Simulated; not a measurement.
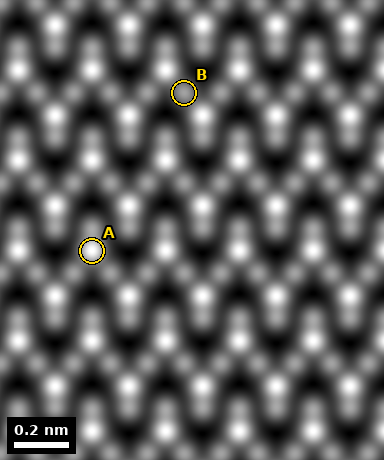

Integrated-DPC-like image of Cu (Pm-3n, No. 223) along [211]. Simulated as the projected potential of neutral atoms (B = 0.5 Å²) blurred by a 0.50 Å probe, the thin-sample limit of integrated differential phase contrast. The display is stretched by a gamma of 0.65; percentages refer to the linear signal. Structure: the end point of a relaxation with the program, DFT, revPBE, plane waves (420 eV) with PAW, scalar-relativistic; the starting structure was generated, so it need not be a known form of this composition.

```cif
data_structure
_symmetry_space_group_name_H-M 'P 1'
_symmetry_Int_Tables_number 1
_cell_length_a 4.6548
_cell_length_b 4.6548
_cell_length_c 4.6548
_cell_angle_alpha 90.000
_cell_angle_beta 90.000
_cell_angle_gamma 90.000
_cell_volume 100.85
loop_
_atom_site_label
_atom_site_type_symbol
_atom_site_fract_x
_atom_site_fract_y
_atom_site_fract_z
_atom_site_occupancy
Cu1 Cu 0.00000 0.00000 0.00000 1
Cu2 Cu 0.50000 0.50000 0.50000 1
Cu3 Cu 0.25000 0.00000 0.50000 1
Cu4 Cu 0.75000 0.00000 0.50000 1
Cu5 Cu 0.50000 0.25000 0.00000 1
Cu6 Cu 0.50000 0.75000 0.00000 1
Cu7 Cu 0.00000 0.50000 0.25000 1
Cu8 Cu 0.00000 0.50000 0.75000 1
```

**Which atoms make up the marked columns?**

A: Cu (2 Cu per 11.40 Å along the beam; the brightest kind). B: Cu (1 Cu per 11.40 Å along the beam; about 50 % of the brightest peak). Brightness is counted from the darkest point of the image.

Cost: the revPBE relaxation behind this (8 atoms in its input) took 15 s on 4 threads of Arm Neoverse V2, with a peak memory of 0.56 GiB. Launch command: `dft run input.yaml --threads 4 --pin off --max-ram 8192MiB --backend cpu --events-out ev --progress --plain --runs-dir out`. The host was shared, so the time is rough. The program was a development build.
